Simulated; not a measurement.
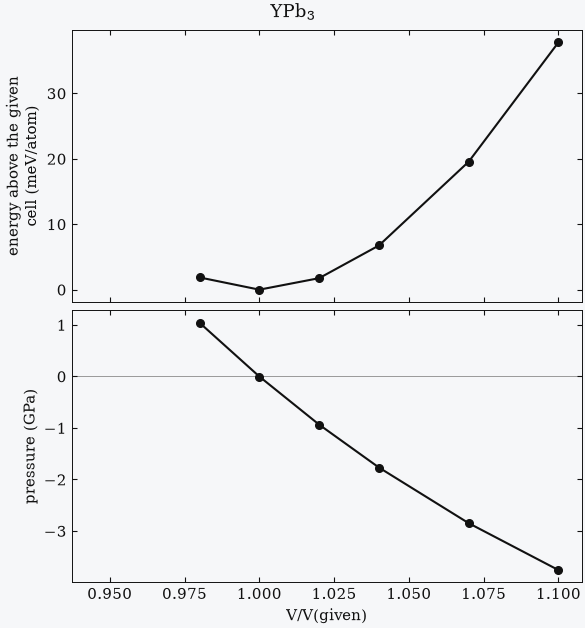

Plotted: energy above the given cell and pressure against V/V(given) for YPb₃, space group Pm-3m (No. 221) (cell built by us, not taken from a database).

Starting cell:
```
CELL_PARAMETERS angstrom
4.89863 0.00000 0.00000
0.00000 4.89863 0.00000
0.00000 0.00000 4.89863
ATOMIC_POSITIONS crystal
Y 0.00000 0.00000 0.00000
Pb 0.00000 0.50000 0.50000
Pb 0.50000 0.50000 0.00000
Pb 0.50000 0.00000 0.50000
```

Calculation: plane-wave density functional theory, PAW datasets, Gaussian smearing 0.05 eV: equation of state, the given cell scaled in volume with shape and atoms relaxed at each volume (as far as symmetry leaves them free); third-order Birch-Murnaghan fit. Level: PBE, no spin polarisation.

```csv
setting,value
PAW set,soft_2
wave cutoff,420 eV
k mesh,8×8×8
```

V(given) is 29.39 Å³/atom.

The points at V/V(given) 0.945 and 0.960 are left out of the plot. What values does the calculation give there?

| V/V(given) | energy above the given cell (meV/atom) | pressure (GPa) |
| --- | --- | --- |
| 0.945 | 15.22 | 3.169 |
| 0.960 | 7.81 | 2.207 |

Run times: 8 of the runs behind this (PBE single point; inputs of 4 atoms) took 3.8 to 29 s of wall time each (median 4 s), on 2 threads of Arm Neoverse V2. Launch command: `dft run input.yaml --threads 2 --pin off --max-ram 2662MiB --backend cpu --events-out ev --progress --plain --runs-dir out`. The hosts were shared, so the times are rough. The program was a development build.
